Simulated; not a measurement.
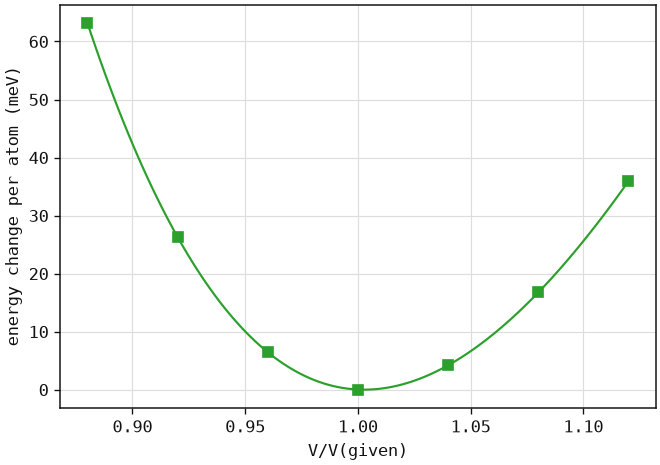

The figure shows the energy change per atom against V/V(given) for Zn, space group Pm-3m (No. 221).

Starting cell:
```yaml
crystal:
  lattice:
    - [2.56357, 0.00000, 0.00000]
    - [0.00000, 2.56357, 0.00000]
    - [0.00000, 0.00000, 2.56357]
  atoms:
    - { symbol: Zn, position: [0.00000, 0.00000, 0.00000] }
```

Calculation: plane-wave DFT, scalar-relativistic PAW made under PBE with cores redone for the functional, no dispersion; the given relaxed cell is scaled uniformly, energy at zero smearing counts from the unscaled cell, pressure at the given Fermi-Dirac smearing is positive in compression. Level: PBEsol, no spin polarisation.

- wave cutoff: 420 eV
- smearing width: 0.1 eV
- k mesh: 14×14×14

V(given) is 16.85 Å³/atom.

From this curve and the settings, what does the calculation give for the pressure at the same points?

The pressure falls from 11.09 GPa at V/V(given) 0.88 to −5.16 GPa at 1.12, and changes sign near 1.00.

```csv
V/V(given),pressure (GPa)
0.88,11.09
0.92,6.56
0.96,2.99
1.00,0.16
1.04,-2.07
1.08,-3.82
1.12,-5.16
```

Timing: 7 timed runs behind this (PBEsol equation of state) took 0.84 to 1.2 s of wall time each (median 0.99 s), on 2 threads of Arm Neoverse V1. The hosts were shared, so the times are rough. The program was a development build.
